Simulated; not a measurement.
## Run report: HfTe₂, Wannier-function calculation

The run: Wannier-function calculation of HfTe₂ (P-3m1, 3 atoms in the cell). Method and program: DFT, PBE, plane waves, PAW.

The structure was built on a prototype by a generator. The geometry comes from this level: r2scan-rvv10.

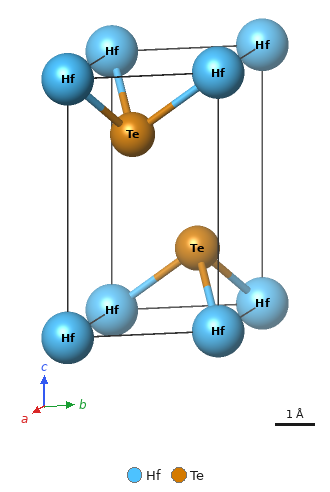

*The input geometry (ball-and-stick view of the cell of the calculation, seen slightly off an axis). An atom can appear more than once, as a periodic image.*

Near neighbours in the periodic cell (some may lie outside the picture): Hf has 6 Te at 2.88 Å; Te has 3 Hf at 2.88 Å.

## The input
```yaml
crystal:
  lattice:
    - [3.974306541, 0.0, 0.0]
    - [-1.9871532705, 3.4418504269, 0.0]
    - [0.0, 0.0, 6.760078135]
  atoms:
    - { symbol: Hf, position: [0.0, 0.0, 0.0] }
    - { symbol: Te, position: [0.3333333333, 0.6666666667, 0.2580955092] }
    - { symbol: Te, position: [0.6666666667, 0.3333333333, 0.7419044908] }
kpoints:
  mp_grid: { grid: [6, 6, 4] }
  band_path:
    path:
      - [[0.0, 0.0, 0.0], [0.5, -2.491307554703e-17, 5.714278024149e-18], [0.3333333333333, 0.3333333333333, 3.809518682766e-18], [0.0, 0.0, 0.0], [-8.778724683281e-36, 6.462547730362e-38, 0.5], [0.5, -2.540764380647e-17, 0.5], [0.3333333333333, 0.3333333333333, 0.5], [-8.778724683281e-36, 6.462547730362e-38, 0.5]]
      - [[0.5, -2.540764380647e-17, 0.5], [0.5, -2.491307554703e-17, 5.714278024149e-18]]
      - [[0.3333333333333, 0.3333333333333, 0.5], [0.3333333333333, 0.3333333333333, 3.809518682766e-18]]
    npoints: 10
hamiltonian:
  xc: pbe
scf:
  occupations: { method: fermi_dirac, width: 0.02 }
  n_extra_bands: 11
output:
  forces: false
  stress: false
  eigenvalues: true
  wannier:
    kmesh: [6, 6, 4]
    projections: [{ species: Hf, l: d, shell: 5 }, { species: Te, l: p, shell: 5 }]
    minimise: true
    write_hr: true
    conv_tol: 1.0e-08
    max_iter: 1000
    disentanglement: { window: [17.28, 3.28] }
```

Hardware: 4 threads of Arm Neoverse V2, 24 GiB of memory available, shared host.

Run as:
```bash
dft run input.yaml --threads 4 --pin off --max-ram 3686MiB --backend cpu --events-out ev --progress --plain --runs-dir out
```

## Output
```
Error: invalid value for `output.wannier.disentanglement.window`: [17.28, 3.28] eV must be finite with min < max
```

## Outcome

```json
{"quantity": "outcome", "value": "refused by the program"}
{"quantity": "space group (tolerance 0.01 Å)", "value": "P-3m1 (164)"}
```

## What went wrong

Some settings of this run were drawn to be unusual or wrong. The program refused the input: “invalid value for `output.wannier.disentanglement.window`: [17.28, 3.28] eV must be finite with min < max”

Time and hardware: the run behind this (3 atoms in its input) lasted 0.05 s of wall time on 4 threads of Arm Neoverse V2. The machine was shared, so the time is rough. The program was a development build.
